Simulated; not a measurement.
**GaP: a changed input and its effect**

System: GaP (I-4m2, 2 atoms in the cell).
Method of the first run: DFT, r2SCAN with spin-orbit coupling, plane waves, PAW.

The structure was built on a prototype by a generator. The geometry comes from this level: r2SCAN (a point of a series of strains). Text and figures count atoms from 1; the logs count them from 0 in places.

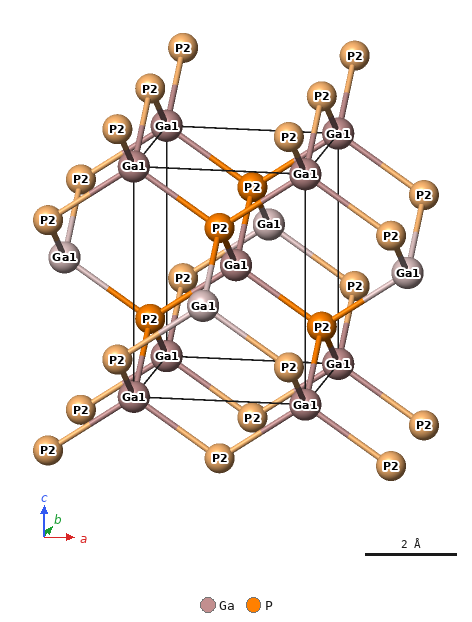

**Figure 1.** The structure (ball-and-stick view of the cell 2 times as large as that of the calculation, set on its symmetry axes, seen slightly off an axis; neighbours outside the cell are drawn fainter; atoms are numbered from 1 in the order of the input). Near neighbours in the crystal (not all of them lie inside the picture): Ga has 4 P at 2.33 Å; P has 4 Ga at 2.33 Å.

**Input, the first run**
```yaml
crystal:
  lattice:
    - [0.0, 2.7253992874, 2.6163833159]
    - [2.7253992874, 0.0, 2.6163833159]
    - [2.7253992874, 2.7253992874, 0.0]
  atoms:
    - { symbol: Ga, position: [0.0, 0.0, 0.0] }
    - { symbol: P, position: [0.25, 0.25, 0.25] }
kpoints:
  mp_grid: { grid: [8, 8, 8] }
  band_path:
    path:
      - [0.0, 0.0, 0.0]
      - [-0.5, -0.5, 0.0]
      - [-0.375, -0.375, 0.25]
      - [-0.375, 0.0, 0.375]
      - [0.0, 0.0, 0.5]
      - [-0.5, -0.25, 0.25]
      - [0.421875, 0.421875, 0.0]
    npoints: 1
hamiltonian:
  xc: r2scan
scf:
  occupations: { method: fermi_dirac, width: 0.02 }
  n_extra_bands: 8
magnetization:
  noncollinear: true
  spin_orbit: true
output:
  forces: true
  stress: true
  eigenvalues: true
  write_density: true
  write_potential: true
  elf: true
  volumetric_format: npy
```

Hardware: 1 × NVIDIA H100 80GB HBM3, 2 threads of AMD EPYC (Zen 3), 1656 GiB of memory available, shared host.

**Output, shortened to warnings, some set-up lines, iterations and results (the first run)**
```
Basis set: ecut = 500 eV, 957 PW (Γ), exchange–correlation on 120×120×120 points (64 copies of the dense FFT grid, shifted against one another)
Symmetry: 8 space group operations + 8 with time reversal
k-points: 59 of 512 (time reversal used)
Initial density: superposition of atomic densities (chi_scale 0.1, normalization cell, long waves kept (reshape's long-wave potential 0.00 eV rms))
[...]
SCF iter   1: F=—  HF=-4547.751449 eV  |F-HF|=—  |Δ(HF+E_count)|=         —  Δρ=4.58e-2  dr2=6.48e-1  dr2_τ=3.61e-3  dr2_m=0.00e0 (ungated)  ethr=3.10e-3  |M|=0.00e0 …
SCF iter   2: F=—  HF=-4547.720877 eV  |F-HF|=—  |Δ(HF+E_count)|=   3.06e-2  Δρ=3.04e-2  dr2=2.40e-1  dr2_τ=3.17e-4  dr2_m=0.00e0 (ungated)  ethr=3.10e-3  |M|=0.00e0 …
SCF iter   3: F=—  HF=-4547.737427 eV  |F-HF|=—  |Δ(HF+E_count)|=   1.65e-2  Δρ=6.25e-3  dr2=7.42e-3  dr2_τ=6.06e-5  dr2_m=0.00e0 (ungated)  ethr=1.34e-3  |M|=0.00e0 …
SCF iter   4: F=—  HF=-4547.738908 eV  |F-HF|=—  |Δ(HF+E_count)|=   1.48e-3  Δρ=7.51e-4  dr2=2.17e-4  dr2_τ=9.09e-7  dr2_m=0.00e0 (ungated)  ethr=4.12e-5  |M|=0.00e0 …
SCF iter   5: F=—  HF=-4547.738739 eV  |F-HF|=—  |Δ(HF+E_count)|=   1.69e-4  Δρ=3.49e-4  dr2=2.06e-5  dr2_τ=2.25e-7  dr2_m=0.00e0 (ungated)  ethr=1.21e-6  |M|=0.00e0 …
SCF iter   6: F=—  HF=-4547.738770 eV  |F-HF|=—  |Δ(HF+E_count)|=   3.01e-5  Δρ=7.98e-5  dr2=1.40e-6  dr2_τ=1.52e-9  dr2_m=0.00e0 (ungated)  ethr=1.15e-7  |M|=0.00e0 …
SCF iter   7: F=-4547.738769 eV  HF=-4547.738769 eV  |F-HF|=2.73e-11  |Δ(HF+E_count)|=   1.85e-7  Δρ=5.33e-6  dr2=6.36e-9  dr2_τ=5.52e-11  dr2_m=0.00e0 (ungated)  …
SCF 1 converged in 7 iterations: F = -4547.738769 eV  dr2 = 6.36e-9
NSCF: frozen V_eff on 7 k-points
SCF converged after 7 iterations
Magnetization: |M| = 0.0000 μB,  M = (+0.0000, +0.0000, +0.0000) μB
Absolute magnetization: 0.0000 μB (∫|m|)
  site 0: m = (+0.0000, +0.0000, +0.0000) μB, |m| = 0.0000 μB  (R = 0.96 Å)
  site 1: m = (+0.0000, +0.0000, +0.0000) μB, |m| = 0.0000 μB  (R = 0.96 Å)
Free energy (F): -4547.738769 eV
Harris-Foulkes:  -4547.738769 eV  (|F-HF|=2.73e-11)
Internal energy: -4547.738769 eV  (E = F + TS)
E sigma→0 (E₀):  -4547.738769 eV
Fermi energy:    8.284777 eV
--- Per-component energies (eV) ---
  E_band       = -59.952293
  E_kinetic    = 186.844633
  E_local      = -2174.819649  (includes V_loc(G=0)·N_el)
  E_nonlocal   = 460.522444
  E_hartree    = 1009.862296
  E_xc         = -121.697777
  E_vxc        = -125.820719  (∫ρ·V_xc dr)
  E_paw        = -2576.934054  (= ΣΔE_a)
  E_vpaw       = -432.455033  (= ΣTr[D̂ρ^β])
  E_aug_tail   = -0.000044  (compensation charges beyond the density's cutoff)
  E_vtau       = 6.053458  (kinetic-family band-sum trace: ∫τ·v_τ [+ j·A + Jᵃ·Aᵃ] dr)
  E_ewald      = -1330.786681
  E_core_change = -0.729939  (= ΣΔE_core)
  E_smearing   = -0.000000  (= −TS)
  E_closure    = 0.000000  (closes the sum)
  Σ components = -4547.738769   (vs F -4547.738769, Δ=0.00e0)
--- Forces (eV/Å), atoms counted from 1 ---
  atom   1  Ga     0.00000000     0.00000000     0.00000000
  atom   2  P     -0.00000000     0.00000000     0.00000000
  max |Σ_I F_I| component: 4.86e-17 eV/Å
--- Stress (GPa, compression-positive) ---
        2.859245      -0.000000      -0.000000
       -0.000000       2.859245       0.000000
        0.000000       0.000000       5.965695
  P = ⅓ Tr σ = 3.8947 GPa (38.947 kbar)
```

For the second run the input was changed thus:
```diff
-    - [0.0, 2.7253992874, 2.6163833159]
-    - [2.7253992874, 0.0, 2.6163833159]
+    - [0.0, 2.7253992874, 2.6708913017]
+    - [2.7253992874, 0.0, 2.6708913017]
-  occupations: { method: fermi_dirac, width: 0.02 }
+  occupations: { method: fixed }
```

What does this change do to the results?

With the same functional and potentials, the second run lies 11.2 meV per atom lower (other lines of the input change too). The gap on the mesh goes from 1.41 to 1.65 eV. The pressure goes from 3.89 to 1.86 GPa. The volume per atom goes from 19.43 to 19.84 Å³. The number of SCF iterations is the same. The plane waves at Γ go from 957 to 965. On the same kind of shared host the second run took about 1.6 times as long.

**Output, shortened to warnings, some set-up lines, iterations and results (the second run)**
```
Basis set: ecut = 500 eV, 965 PW (Γ), exchange–correlation on 120×120×120 points (64 copies of the dense FFT grid, shifted against one another)
Symmetry: 8 space group operations + 8 with time reversal
k-points: 59 of 512 (time reversal used)
Initial density: superposition of atomic densities (chi_scale 0.1, normalization cell, long waves kept (reshape's long-wave potential 0.00 eV rms))
[...]
SCF iter   1: F=—  HF=-4547.771952 eV  |F-HF|=—  |Δ(HF+E_count)|=         —  Δρ=4.51e-2  dr2=6.36e-1  dr2_τ=3.34e-3  dr2_m=0.00e0 (ungated)  ethr=3.10e-3  |M|=0.00e0 …
SCF iter   2: F=—  HF=-4547.742868 eV  |F-HF|=—  |Δ(HF+E_count)|=   2.91e-2  Δρ=3.00e-2  dr2=2.36e-1  dr2_τ=3.08e-4  dr2_m=0.00e0 (ungated)  ethr=3.10e-3  |M|=0.00e0 …
SCF iter   3: F=—  HF=-4547.759727 eV  |F-HF|=—  |Δ(HF+E_count)|=   1.69e-2  Δρ=6.03e-3  dr2=7.22e-3  dr2_τ=5.84e-5  dr2_m=0.00e0 (ungated)  ethr=1.31e-3  |M|=0.00e0 …
SCF iter   4: F=—  HF=-4547.761205 eV  |F-HF|=—  |Δ(HF+E_count)|=   1.48e-3  Δρ=4.99e-4  dr2=8.96e-5  dr2_τ=4.60e-7  dr2_m=0.00e0 (ungated)  ethr=4.01e-5  |M|=0.00e0 …
SCF iter   5: F=—  HF=-4547.761189 eV  |F-HF|=—  |Δ(HF+E_count)|=   1.55e-5  Δρ=3.02e-4  dr2=1.49e-5  dr2_τ=1.86e-7  dr2_m=0.00e0 (ungated)  ethr=4.98e-7  |M|=0.00e0 …
SCF iter   6: F=—  HF=-4547.761200 eV  |F-HF|=—  |Δ(HF+E_count)|=   1.07e-5  Δρ=6.69e-5  dr2=7.57e-7  dr2_τ=4.95e-9  dr2_m=0.00e0 (ungated)  ethr=8.30e-8  |M|=0.00e0 …
SCF iter   7: F=-4547.761200 eV  HF=-4547.761200 eV  |F-HF|=2.22e-10  |Δ(HF+E_count)|=   3.32e-7  Δρ=4.31e-6  dr2=5.06e-9  dr2_τ=4.49e-11  dr2_m=0.00e0 (ungated)  …
SCF 1 converged in 7 iterations: F = -4547.761200 eV  dr2 = 5.06e-9
NSCF: frozen V_eff on 7 k-points
SCF converged after 7 iterations
Magnetization: |M| = 0.0000 μB,  M = (+0.0000, +0.0000, +0.0000) μB
Absolute magnetization: 0.0000 μB (∫|m|)
  site 0: m = (+0.0000, +0.0000, +0.0000) μB, |m| = 0.0000 μB  (R = 0.97 Å)
  site 1: m = (+0.0000, +0.0000, +0.0000) μB, |m| = 0.0000 μB  (R = 0.97 Å)
Free energy (F): -4547.761200 eV
Harris-Foulkes:  -4547.761200 eV  (|F-HF|=2.22e-10)
Internal energy: -4547.761200 eV  (E = F + TS)
E sigma→0 (E₀):  -4547.761200 eV
Fermi energy:    7.244864 eV
--- Per-component energies (eV) ---
  E_band       = -63.873103
  E_kinetic    = 186.156951
  E_local      = -2189.077661  (includes V_loc(G=0)·N_el)
  E_nonlocal   = 460.536436
  E_hartree    = 1015.303282
  E_xc         = -121.341304
  E_vxc        = -125.323119  (∫ρ·V_xc dr)
  E_paw        = -2577.110935  (= ΣΔE_a)
  E_vpaw       = -432.804638  (= ΣTr[D̂ρ^β])
  E_aug_tail   = -0.000046  (compensation charges beyond the density's cutoff)
  E_vtau       = 6.034413  (kinetic-family band-sum trace: ∫τ·v_τ [+ j·A + Jᵃ·Aᵃ] dr)
  E_ewald      = -1321.497985
  E_core_change = -0.729939  (= ΣΔE_core)
  E_smearing   = -0.000000  (= −TS)
  E_closure    = -0.000000  (closes the sum)
  Σ components = -4547.761200   (vs F -4547.761200, Δ=0.00e0)
--- Forces (eV/Å), atoms counted from 1 ---
  atom   1  Ga     0.00000000    -0.00000000     0.00000000
  atom   2  P     -0.00000000     0.00000000     0.00000000
  max |Σ_I F_I| component: 2.78e-17 eV/Å
--- Stress (GPa, compression-positive) ---
        1.329129       0.000000       0.000000
        0.000000       1.329129       0.000000
        0.000000       0.000000       2.929763
  P = ⅓ Tr σ = 1.8627 GPa (18.627 kbar)
```

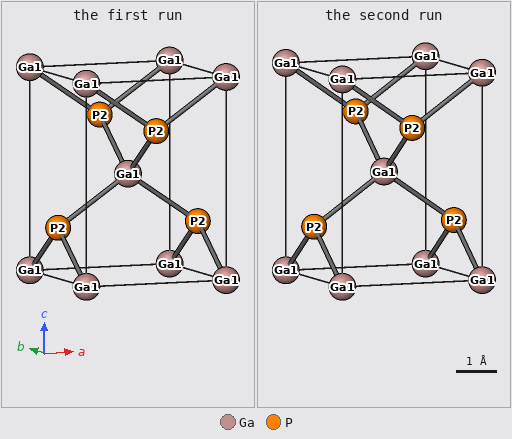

**Figure 2.** The two input geometries at one scale (ball-and-stick view of the cell 2 times as large as that of the calculation, set on its symmetry axes, seen slightly off an axis). The atoms keep their places relative to the cell (all moves are under 0.005 Å). The volume changes by +2.1 %, with a = b stay at 3.854 Å, c 5.233 → 5.342 Å (+2.1 %). Among the contacts that change: Ga1–P2 2.329 → 2.345 Å.

**The two runs side by side**

| quantity | the first run | the second run |
| --- | --- | --- |
| outcome | converged | converged |
| free energy per atom (eV) | −2273.8694 | −2273.8806 |
| gap on the mesh (eV) | 1.41 | 1.65 |
| net moment of the cell (μB) | 0.00 | 0.00 |
| absolute moment of the cell (μB) | 0.00 | 0.00 |
| pressure (GPa) | 3.89 | 1.86 |
| volume per atom (Å³) | 19.43 | 19.84 |
| largest force (eV/Å) | 0.000 | 0.000 |
| SCF iterations | 7 | 7 |
| irreducible k-points | 59 | 59 |
| plane waves at Γ | 957 | 965 |
| wall time (shared host) | 5.8 s | 9.5 s |
